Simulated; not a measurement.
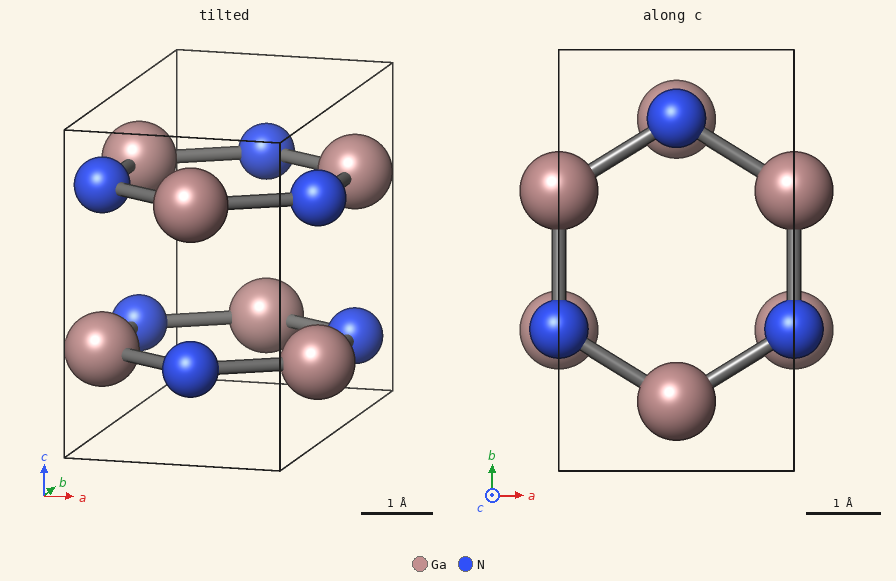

The image is a ball-and-stick drawing of a crystal, viewed slightly off an axis and along the c axis. The conventional unit cell is drawn as a box.

GaN, space group Cmcm (No. 63), a = 3.188 Å, b = 5.716 Å, c = 4.756 Å, α = 90.00°, β = 90.00°, γ = 90.00°. Origin of the cell: a structure type filled with these elements by a generator (whether the compound takes this form wasn't checked). The cell was then strained or its atoms displaced on purpose. It was the input of a calculation with the program.

This one geometry was computed with an electronic-structure code (DFT, plane waves, PAW) at three levels of theory: PBE, HSE06 and r2SCAN. It was relaxed with r2SCAN and then strained.

Q: Which level gives the highest pressure at this volume, and what does that say about its equilibrium volume?

A: Highest: PBE (15.2 GPa), which points to the largest equilibrium volume. Lowest, with the smallest volume: HSE06 (8.7 GPa) and r2SCAN (8.8 GPa). Levels within 0.5 GPa of each other can't be told apart.

Q: How does the band gap change with the level of theory?

A: PBE: a gap of 1.78 eV, direct; r2SCAN: a gap of 2.20 eV, direct; HSE06: a gap of 3.02 eV, direct.

Q: Collect the results in a table.

A:
| level | cutoff (eV) | k-mesh of the run's cell | gap (eV) | pressure (GPa) |
| --- | --- | --- | --- | --- |
| PBE | 420 | 12×12×6 | 1.78 | 15.2 |
| HSE06 | 420 | 6×6×4 | 3.02 | 8.7 |
| r2SCAN | 500 | 12×12×6 | 2.20 | 8.8 |

Gaps are taken on the k-mesh, the band path or extra points of each run.

Wall times with 4 atoms in the input: PBE single point, 2.8 s; r2SCAN single point, 6.7 s; HSE06 single point, 40 s. They ran on 4 threads (processor not recorded). Each time covers all that its run computed. The program was a development build.
